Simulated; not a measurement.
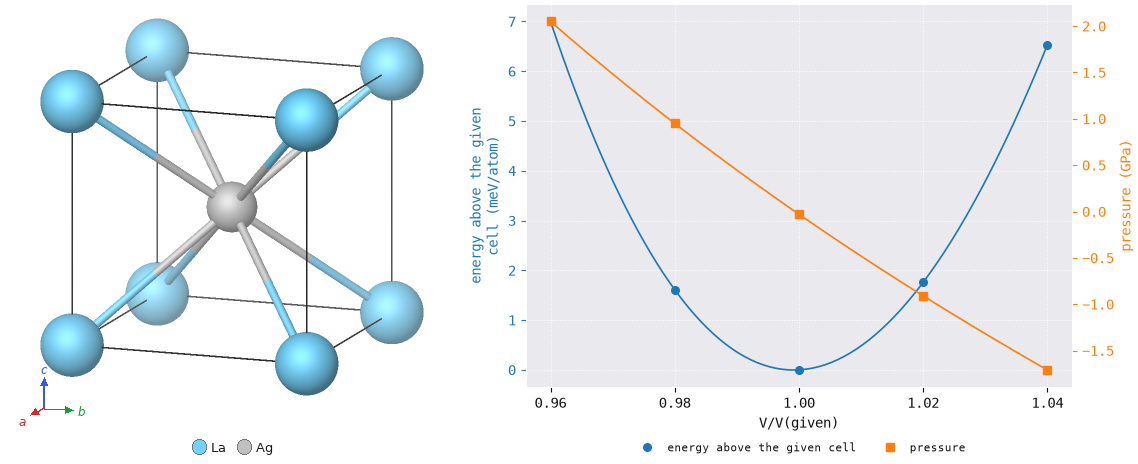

How it was computed, with an electronic-structure code: plane-wave density functional theory, PAW datasets, Gaussian smearing 0.05 eV: equation of state, the given zero-pressure cell scaled in volume with shape and atoms relaxed (as far as symmetry leaves them free). Level: revPBE, no spin polarisation. The state reached is without moments.

exact exchange fraction 0; fraction rule fixed; exchange screening 0 1/Å; wave cutoff 420 eV; k mesh 8×8×8.

Cell as given: a = 3.865 Å, b = 3.865 Å, c = 3.865 Å, α = 90.00°, β = 90.00°, γ = 90.00°; 2 atoms.

Figure. Energy above the given cell and pressure against V/V(given) for LaAg, space group Pm-3m (No. 221) (cell built by us, not taken from a database). The conventional cell is drawn beside the plot.

V(given) is 28.86 Å³/atom.

The energy above the given cell is 7.00 meV/atom at V/V(given) 0.96 and 6.53 meV/atom at 1.04; the lowest computed point is at V/V(given) 1.00 (0.00 meV/atom). The pressure falls from 2.05 GPa at V/V(given) 0.96 to −1.71 GPa at 1.04, and changes sign near 1.00. The bulk modulus is 46.9 GPa. The bulk modulus pressure slope is 4.56. The gap on the k mesh is 0 eV.

Keep in mind: no spin-orbit coupling, which matters for these elements.

One of the inputs:
```
crystal:
  lattice:
    - [3.8648441247, 0.0, 0.0]
    - [0.0, 3.8648441247, 0.0]
    - [0.0, 0.0, 3.8648441247]
  atoms:
    - { symbol: La, position: [0.0, 0.0, 0.0] }
    - { symbol: Ag, position: [0.5, 0.5, 0.5] }
basis:
  ecutwfc: 420
  ecutrho_ratio: 4
kpoints:
  mp_grid: { grid: [8, 8, 8] }
hamiltonian:
  xc: revpbe
scf:
  occupations: { method: gaussian, width: 0.05 }
output:
  forces: true
  stress: true
  eigenvalues: true
```

Command:
```bash
dft run input.yaml --threads 4 --pin off --max-ram 6144MiB --backend cpu --events-out ev --progress --plain --runs-dir out
```

Cost: 5 of the runs behind this (revPBE single point; inputs of 2 atoms) needed 0.82 to 0.89 s of wall time each (median 0.83 s), on 4 threads of Arm Neoverse V1. The hosts were shared with other jobs. The program was a development build.
